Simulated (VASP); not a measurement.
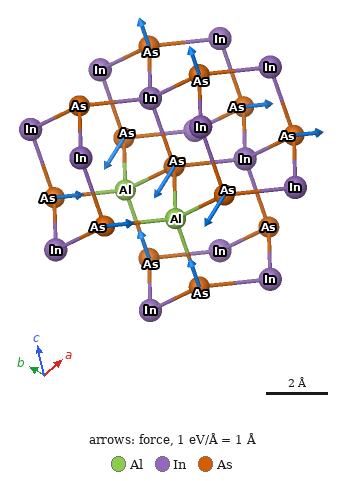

Starting geometry of crystalline AlIn$_{3}$As$_{4}$ (a generated structure, set up in Amm2) with the computed forces as blue arrows. Style: ball-and-stick. Shown: the atoms within 5.8 Å of the atom that moves most (axes of the cell of the calculation), slightly off an axis.

The run lets cell and atoms move.

Level of theory: Kohn-Sham DFT of a periodic cell, PBEsol, VASP PAW PBE potentials, recommended in VASP 6.6.1.

Input
```
SYSTEM = AlIn3As4
PREC = Accurate ; ENCUT = 600
EDIFF = 1E-6 ; ISMEAR = 0
SIGMA = 0.03 ; LREAL = .False.
LASPH = .True. ; NELM = 80
ALGO = Normal ; ISIF = 3
LWAVE = .False. ; LCHARG = .False.
GGA = PS ; IBRION = 2
NSW = 90 ; EDIFFG = -0.01
KPAR = 4
```

Run as
```bash
cat potpaw_PBE.64/Al/POTCAR potpaw_PBE.64/In_d/POTCAR potpaw_PBE.64/As/POTCAR > POTCAR
mpirun -np 4 vasp_std > vasp.out
```

**Is this structure relaxed? If not, where do the atoms go?**

It isn't relaxed: the largest force vector, on As atoms, is 1.26 eV/Å. The atoms end up moving mostly along the starting forces (cosine between the two patterns 0.99). The largest moves relative to the cell, 0.12 Å, are those of As atoms. By element the largest moves are As 0.12 Å, In 0.01 Å. Al stays in place. The volume changes by +2.2 %, with a = c 8.404 → 8.464 Å (+0.7 %), b 8.404 → 8.463 Å (+0.7 %). Near-neighbour distances that change, for instance: Al–As 2.573 → 2.487 Å, As–In 2.573 → 2.654 Å, As–In 2.573 → 2.629 Å, Al–As 2.573 → 2.522 Å. Bond angles that change, for instance: In–As–In 109.5° → 104.9°, As–Al–As 109.5° → 114.0°, Al–As–Al 109.5° → 114.0°. The space group stays Amm2 (No. 38). The energy falls by 27.0 meV per atom in 9 geometry steps. The largest force component goes from 1.3 to 0.003 eV/Å. The pressure goes from 1.82 to 0.01 GPa.

Cost: the PBEsol cell relaxation behind this (16 atoms in its input) took 57 min (wall time) on 4 MPI ranks of Intel Xeon 6975P-C (Granite Rapids). The host was shared with other jobs, which can slow a run.
